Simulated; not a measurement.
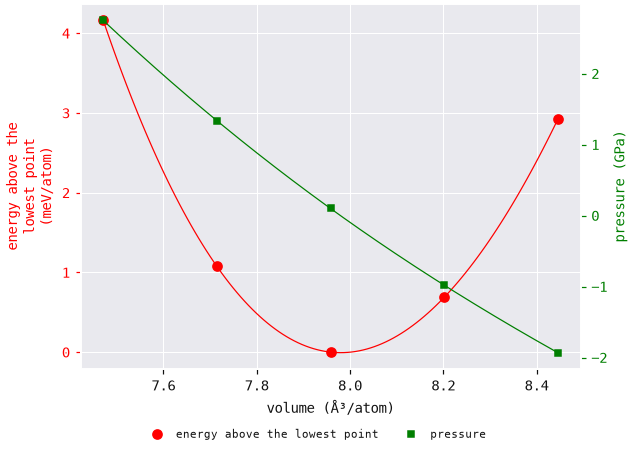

Method: equation of state of a cubic crystal from periodic Kohn-Sham density functional theory without spin, third-order Birch-Murnaghan fit to the free energies; pressure corrected for the finite basis (development build). Level: HSE06.

structure type rock salt; atoms in cell 2; space group number 225; lattice centring face-centred primitive; k mesh 4×4×4; occupation method Fermi–Dirac; occupation width 0.05 eV; wave cutoff 700 eV; datasets hard PAW; density tolerance 1e-10 eV; bands 6; density cutoff ratio 4; search for lower states default; exchange singularity regularized.

Figure. Energy above the lowest point and pressure against volume for LiH, space group Fm-3m (No. 225) (one of a set of cubic test structures, which need not be the stable phase).

A third-order Birch–Murnaghan fit gives V0 = 7.98 Å³/atom, B0 = 37.5 GPa and B′ = 3.3. The energy above the lowest point is 4.161 meV/atom at volume 7.4710 Å³/atom and 2.920 meV/atom at 8.4454 Å³/atom; the lowest computed point is at volume 7.9582 Å³/atom (0.000 meV/atom), and no other minimum shows. The pressure falls from 2.749 GPa at volume 7.4710 Å³/atom to −1.931 GPa at 8.4454 Å³/atom, and changes sign near 7.98 Å³/atom.

Caveats: modest k-mesh, values are not fully converged in k; pseudopotentials made with PBE, not this functional.
